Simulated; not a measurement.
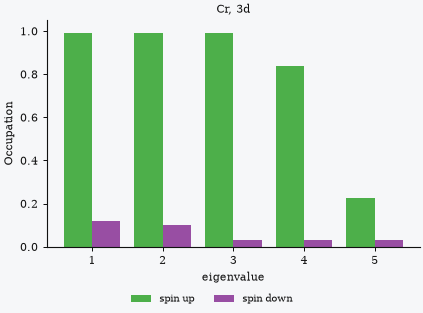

Eigenvalues of the local occupation matrix of the d shell (Löwdin-orthogonalised atomic projectors).

System: CrCl3, space group Pm-3m, 4 atoms in the cell, ReO3 type.

Space group Pm-3m (No. 221). a = 4.882 Å, b = 4.882 Å, c = 4.882 Å, α = 90.00°, β = 90.00°, γ = 90.00°
```csv
atom,site,symmetry,x,y,z
Cr,1a,m-3m,0.0000,0.0000,0.0000
Cl,3d,4/mm.m,0.5000,0.0000,0.0000
```

Level of theory: DFT PBE+U, scalar-relativistic, plane waves, PAW, Ueff = 8 eV on Cr d, spin-polarised, 4×4×4 k mesh, 420 eV cutoff.

> What configuration do these occupations show?

Counting eigenvalues over 0.6 as filled, Cr has 4 filled d states (d⁴), 4 up and 0 down, high spin; the eigenvalues sum to 4.3. The small eigenvalues come from mixing with neighbours' orbitals.

Start of the run: from atoms, default search. Such runs often end in metastable states, so this need not be the lowest one.

Timing: the run behind this (4 atoms in its input) took 2 min of wall time on 2 threads of Arm Neoverse N1, with a peak memory of 0.66 GiB. The host was shared with other jobs. The program was a development build.
